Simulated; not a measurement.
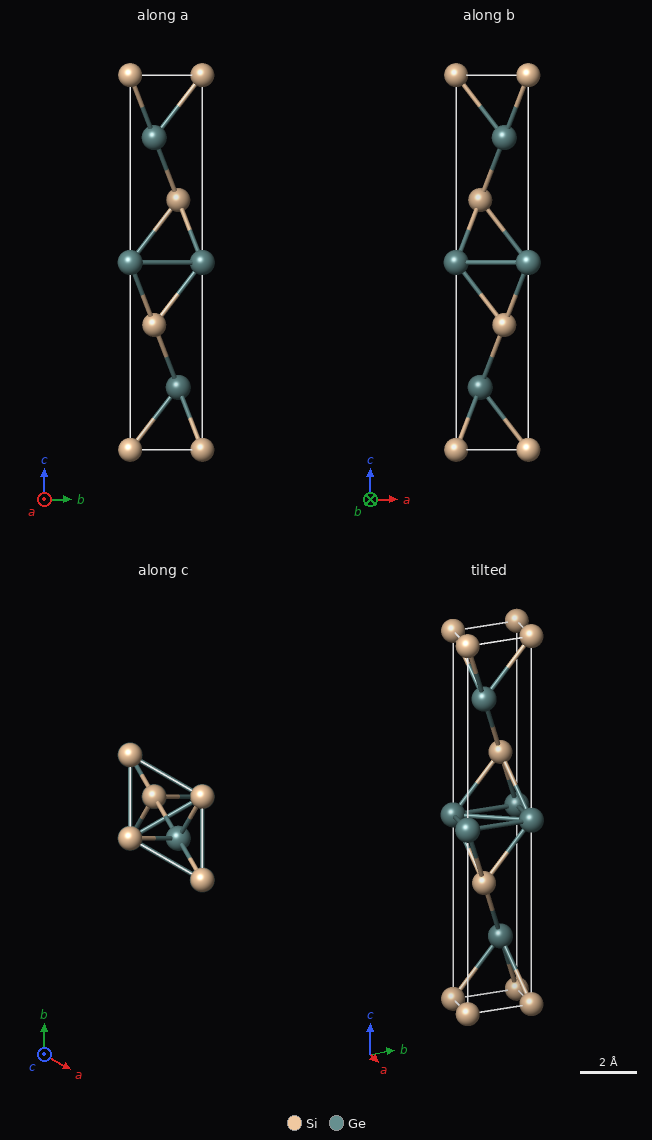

Structure drawing (ball-and-stick), viewed along the a axis, along the b axis, along the c axis and slightly off an axis. The lines enclose the conventional unit cell; boundary atoms appear with their images.

Lattice parameters: a = 2.991 Å, b = 2.991 Å, c = 13.453 Å, α = 90.00°, β = 90.00°, γ = 120.00°.

### Convert the drawing into a table of Wyckoff sites.

Space group R-3m:H (No. 166).
```tsv
atom	site	x	y	z
Si	3a	0.0000	0.0000	0.0000
Ge	3b	0.3333	0.6667	0.1667
```

The starting point was a textbook structure type filled with these elements (whether it is the usual form wasn't checked). The final geometry of a relaxation with DFT PBE, scalar-relativistic, plane waves, PAW is shown.

Run time: the PBE cell relaxation behind this (2 atoms in its input) took 97 s (wall time) on one thread (processor not recorded). The program was a development build.
